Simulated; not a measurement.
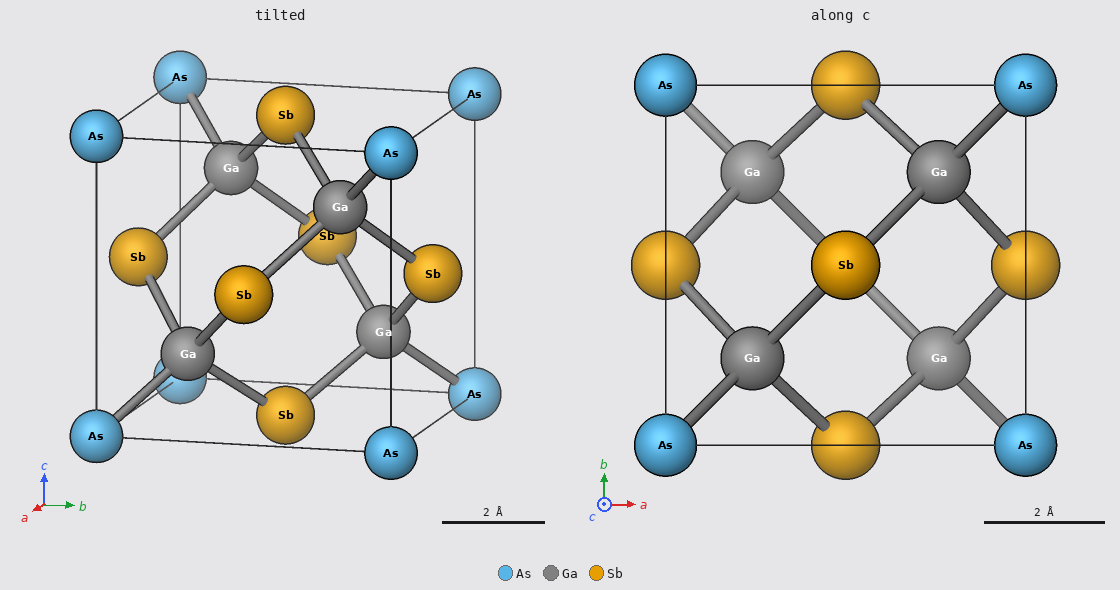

Ball-and-stick representation of a periodic structure, projected slightly off an axis and along the c axis. The edges of the conventional unit cell are marked.

Ga4Sb3As, space group P-43m (No. 215), a = 6.02 Å, b = 6.02 Å, c = 6.02 Å, α = 90.00°, β = 90.00°, γ = 90.00°.

Computational set-up: difference of finished runs, DFT, r2SCAN, plane waves, PAW, a basis cut at 500 eV.

> What does the calculation say: metal or gapped?

A semiconductor at this level, with a gap of 0.13 eV.

The model was built from a structure type filled with these elements by a generator (whether the compound takes this form wasn't checked). Earlier steps of the study may have refined or changed the cell and positions. The program was used for an electronic-structure calculation on it.
